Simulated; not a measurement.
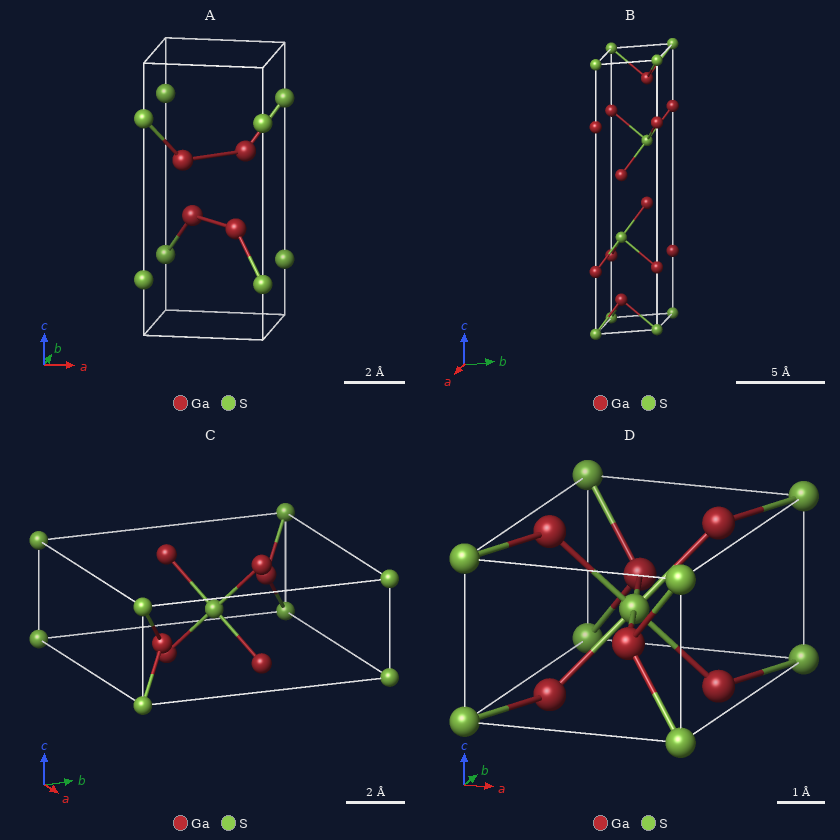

Four structures of Ga2S, each relaxed to rest (conventional cells in solid outline, small ones repeated, each panel with its own scale). Method: DFT PBE, scalar-relativistic, plane waves, PAW, without spin polarisation.

Name the structure in each panel.

Answer. A: 6 atoms a cell on a primitive tetragonal lattice, P-42m; B: 9 atoms a cell on a rhombohedral (trigonal R) lattice, R-3m; C: 6 atoms a cell on a primitive tetragonal lattice, P4_2/mnm; D: 6 atoms a cell on a primitive orthorhombic lattice, Pnnm.

Rank them by energy, lowest first.

Answer. B, then D (+139 meV/atom), A (+154 meV/atom) and C (+236 meV/atom), energies at zero smearing.

Collect the results in a table.

Answer.
| panel | structure | E − E(lowest) (meV/atom) | volume (Å³/atom) | gap (eV) |
| --- | --- | --- | --- | --- |
| B | R-3m | 0 | 20.1 | metal |
| D | Pnnm | 139 | 22.5 | metal |
| A | P-42m | 154 | 26.2 | metal |
| C | P4_2/mnm | 236 | 51.8 | 1.17 |

Some of these may be structure types tried for this composition rather than known phases, and the most stable form need not be among them. Gaps are taken on the k-mesh, the band path or extra points of each run.

Timing: 4 timed runs behind this (PBE cell relaxation; inputs of 3 to 6 atoms) needed 76 s to 13 min of wall time each, on one thread of AMD EPYC (Zen 3) or Arm Neoverse V2. Launch command: `dft run input.yaml --threads 1 --pin off --max-ram 2560MiB --backend cpu --events-out ev --progress --plain --runs-dir out`. The hosts were shared, and the program was a development build.
